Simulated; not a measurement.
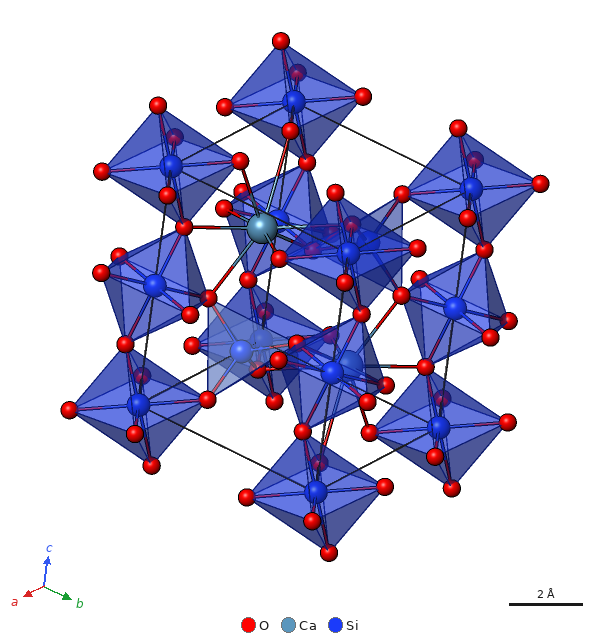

View from a general direction, drawn as a polyhedral model. The frame is the conventional unit cell; atoms at its boundary are shown with their periodic copies. Some atoms of the next cells are drawn as well.

CaSi$_{2}$O$_{5}$, space group P-1 (No. 2), a = 5.44 Å, b = 5.53 Å, c = 6.88 Å, α = 104.85°, β = 102.11°, γ = 106.85°.

Level of theory: DFT, PAW plane waves, PBE. Settings were plane waves up to 420 eV, k-points about 0.34 Å⁻¹ apart, Fermi-Dirac smearing of 0.1 eV, no spin polarisation.

### Is the electronic structure metallic or gapped?

An insulator at this level, with a gap of 3.77 eV on the k-mesh (the true edges may lie between mesh points, so the gap can be somewhat smaller).

### What pressure does the calculation give for this cell?

The computed pressure is -19.5 GPa (stretched: it would shrink). The stress isn't hydrostatic: its largest component is 21.0 GPa in size.

What is drawn is a generated cell, made by putting these elements into a known structure type (the compound may or may not exist in this form); it hasn't been relaxed. The program was used for an electronic-structure calculation on it.

At this level of theory the cell isn't at rest (stretched, at -19 GPa and force components up to 1.8 eV/Å), so its distances can differ from those at equilibrium, the more so the softer the solid.

Timing: the run behind this (16 atoms in its input) needed 30 s (wall time) on one thread (processor not recorded). The program was a development build.
